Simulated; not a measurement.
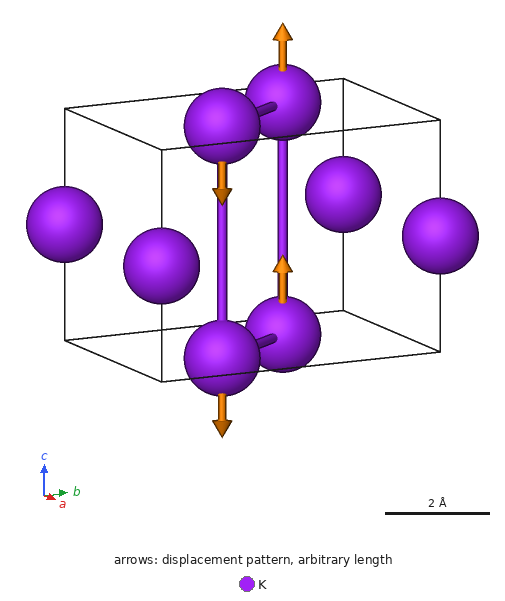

One vibrational mode of solid K (a generated structure) at the zone centre. The orange arrows give the relative displacements of the atoms. A ball-and-stick model of the cell of the calculation, seen slightly off an axis.

Theory: DFT PBE, scalar-relativistic, plane waves, PAW. Set-up: plane-wave cutoff 420 eV; k-point mesh 6 × 6 × 10; occupations fermi dirac; smearing width 0.15 eV; no spin polarisation.

The frequencies depend somewhat on the k-mesh and the smearing.

### Describe the mode and give its frequency.

This is the B₁g mode at 26i cm⁻¹, the lowest optical level, silent by symmetry (neither infrared- nor Raman-active). The K (1b) atoms stay at rest; all motion is along c; atoms of one kind move against one another, with no net shift of their sublattice. The frequency is imaginary, so the structure is unstable against this distortion. Freezing in the drawn pattern lowers the space group from P6/mmm to P-3m1 (No. 164).

Run time: the PBE phonon run behind this needed 8.5 min of wall time on one thread of Arm Neoverse N1, with a peak memory of 1.2 GiB. Launch command: `dft run input.yaml --threads 1 --pin off --max-ram 2560MiB --backend cpu --events-out ev --progress --plain --runs-dir out`. The host was shared, and the program was a development build.
